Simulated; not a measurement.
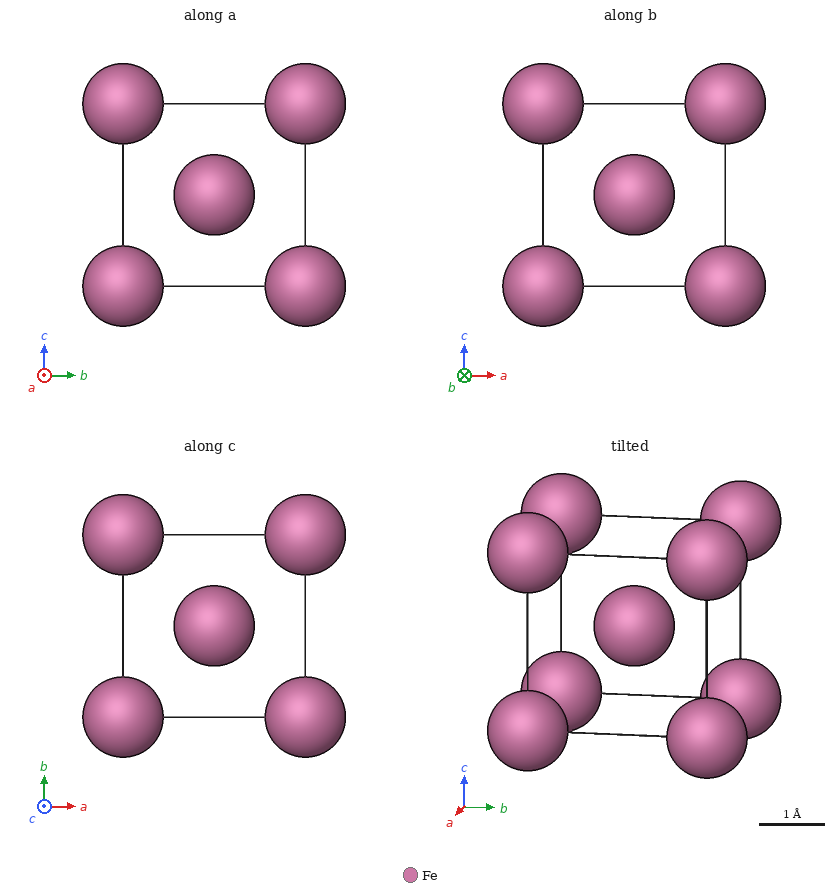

The image is a spheres-only drawing of a crystal, viewed along the a axis, along the b axis, along the c axis and slightly off an axis. Thin lines show the conventional unit cell, with boundary atoms drawn in all their periodic places.

Lattice parameters: a = 2.8310 Å, b = 2.8310 Å, c = 2.8310 Å, α = 90.000°, β = 90.000°, γ = 90.000°.

Question: Write down what is shown as a CIF in P1 with every atom of the cell.

Answer:
```cif
data_structure
_symmetry_space_group_name_H-M 'P 1'
_symmetry_Int_Tables_number 1
_cell_length_a 2.8310
_cell_length_b 2.8310
_cell_length_c 2.8310
_cell_angle_alpha 90.000
_cell_angle_beta 90.000
_cell_angle_gamma 90.000
_cell_volume 22.69
loop_
_atom_site_label
_atom_site_type_symbol
_atom_site_fract_x
_atom_site_fract_y
_atom_site_fract_z
_atom_site_occupancy
Fe1 Fe 0.0000 0.0000 0.0000 1
Fe2 Fe 0.5000 0.5000 0.5000 1
```

Origin of the cell: the standard structure of this element. The cell was then set to another volume. The program was used for an electronic-structure calculation on it.

Cost: a run of the PBE single point behind this took 4.6 s on 2 threads (processor not recorded). The program was a development build.
